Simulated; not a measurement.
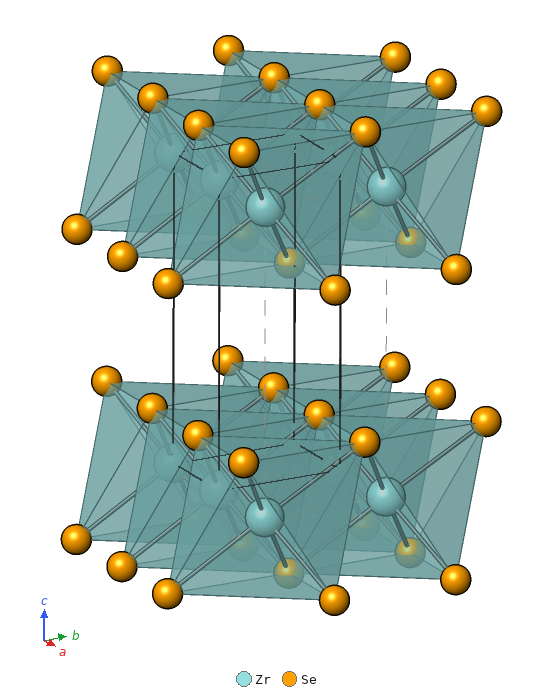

The crystal in a polyhedral representation, seen slightly off an axis. A 2×1×1 array of cells is drawn; the unit cell has the solid edges. Some neighbours outside the box are added.

Lattice: a = 3.76 Å, b = 3.82 Å, c = 6.88 Å, α = 90.20°, β = 89.57°, γ = 120.68°.

The composition is ZrSe2.

Question: What surrounds each Zr atom?

Answer: Six Se in an octahedral arrangement at about 2.6 to 2.8 Å. Some metal-metal contacts may not be counted.

Question: Describe the environment of the Se atoms.

Answer: Each Se has three Zr in a trigonal pyramidal arrangement at about 2.6 to 2.8 Å.

Question: How far does the bonding extend?

Answer: The contacts within bonding distance build ZrSe2 layers parallel to (001).

Question: What structure would it have without the distortion?

Answer: It is a distorted form of a primitive hexagonal structure, space group P-3m1 (No. 164) within 0.25 Å: cadmium iodide (CdI₂, 1T) type.

Question: Which coordination polyhedra are shown, and how do they join?

Answer: The polyhedra are ZrSe6 octahedra; they share edges.

The structure comes from a structure type known for this compound. The cell was then strained or its atoms displaced on purpose. It went into a calculation with the program.

Time and hardware: the PBE single point behind this (3 atoms in its input) took 29 s (wall time) on 2 threads of Arm Neoverse V1, with a peak memory of 0.75 GiB. The command was `dft run input.yaml --threads 2 --pin off --max-ram 2662MiB --backend cpu --events-out ev --progress --plain --runs-dir out`. The host was shared, so the time is rough. The program was a development build.
